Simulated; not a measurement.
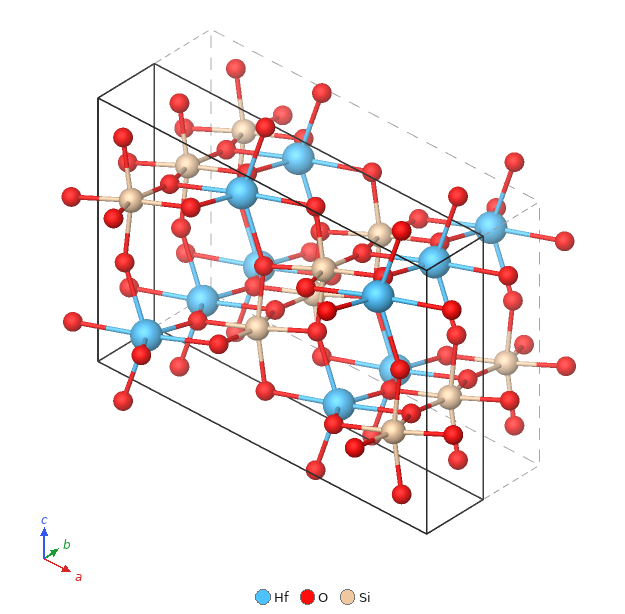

Structure drawing (ball-and-stick), viewed slightly off an axis. The conventional unit cell (solid box) is repeated to 1×2×1 cells. A few atoms beyond the faces are included.

HfSiO4, space group C2/m (No. 12), a = 10.38 Å, b = 3.75 Å, c = 7.37 Å, α = 90.00°, β = 111.03°, γ = 90.00°.

Calculation details: difference of finished runs, DFT, r2SCAN, plane waves, PAW; wavefunction cutoff 500 eV.

Question: What does the calculation say: metal or gapped?

Answer: An insulator at this level, with a gap of 4.81 eV.

Its origin is a structure type filled with these elements by a generator (whether the compound takes this form wasn't checked). Earlier steps of the study, as a rule a relaxation of our own, may have changed the cell and positions, so they can lie some per cent off the listed ones. An electronic-structure calculation with the program was run on it.
